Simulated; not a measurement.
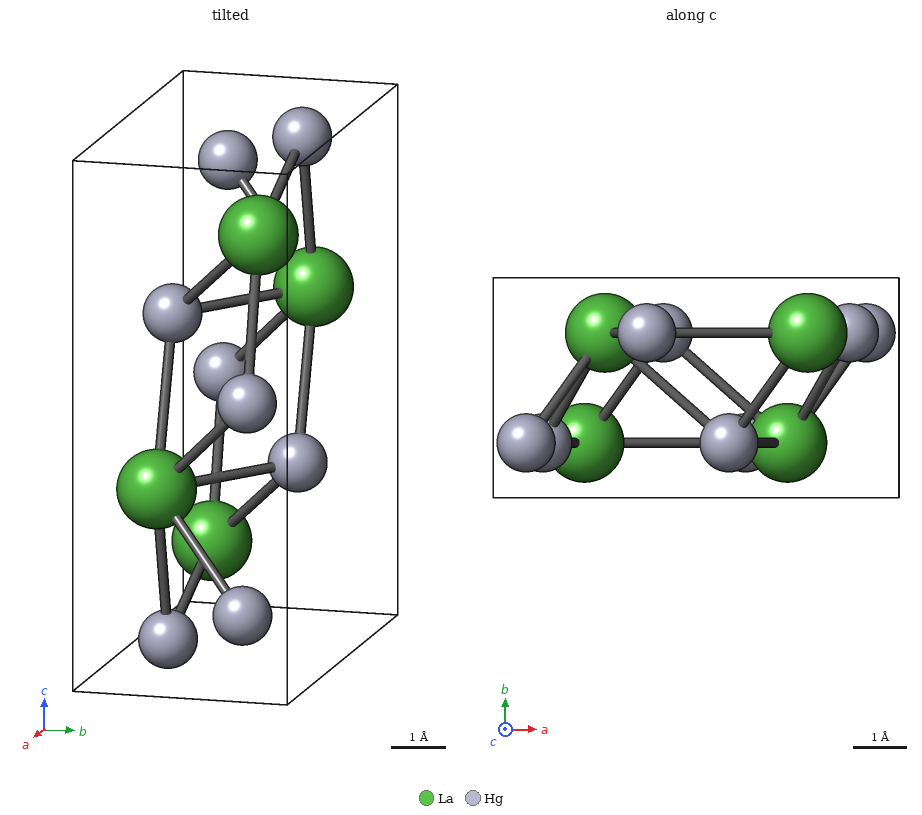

Drawn in the ball-and-stick manner and seen slightly off an axis and along the c axis. The frame is the conventional unit cell; atoms at its boundary are shown with their periodic copies. Cell: a = 7.70 Å, b = 4.18 Å, c = 10.22 Å, α = 90.00°, β = 90.00°, γ = 90.00°.

Where the cell comes from: a generated cell, made by putting these elements into a known structure type (the compound may or may not exist in this form). No relaxation was applied. The program was used for an electronic-structure calculation on it.

Q: What is this?

A: The stoichiometry is LaHg$_{2}$. It belongs to space group Pnma (No. 62) and has a primitive orthorhombic lattice. The cell comprises 4 formula units: 4 La, 8 Hg. Every La atom has nine Hg at about 3.1 to 3.3 Å as neighbours. Hg takes two kinds of site: 4c with five La at about 3.1 to 3.3 Å; 4c with four La and two Hg (about 3.1 to 3.3 Å to La, 2.9 Å to Hg). The bonds build a three-dimensional framework.

Setup: DFT, PAW plane waves, LDA, spin-orbit; E_cut = 420 eV, k-points about 0.27 Å⁻¹ apart, Fermi-Dirac smearing of 0.1 eV, no moments seeded, so the run stays non-magnetic, spinor wavefunctions.

Q: Predict the gap.

A: A metal: bands cross the Fermi level.

Q: Give the Bader charge of each element.

A: La +1.36 e; Hg -0.76 to -0.60 e.

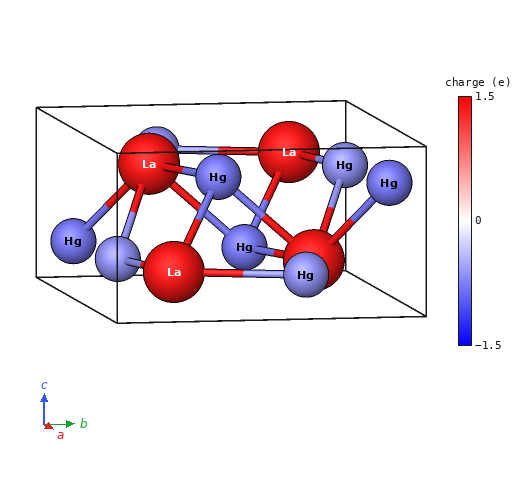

The atoms coloured by those charges. The run's cell of 12 atoms is drawn, so axes and origin can differ from the first picture.

Q: Does this geometry sit at a stationary point of the energy?

A: No. The largest force is 0.35 eV/Å, on Hg. The pressure is -1.2 GPa. The stress isn't hydrostatic: its largest component is 2.1 GPa in size.

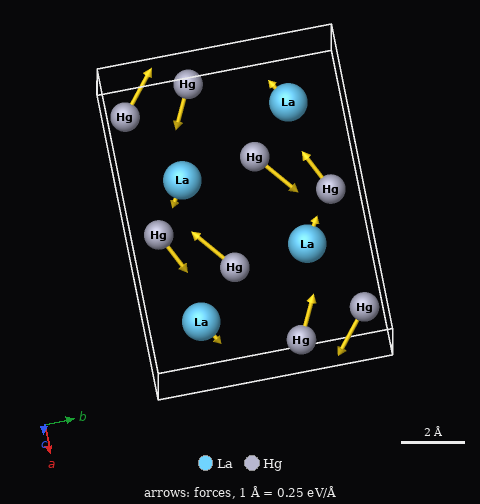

The forces as arrows. The run's cell of 12 atoms is drawn, so axes and origin can differ from the first picture.

Timing: the run behind this (12 atoms in its input) took 8.3 min of wall time on 4 threads (processor not recorded). The program was a development build.
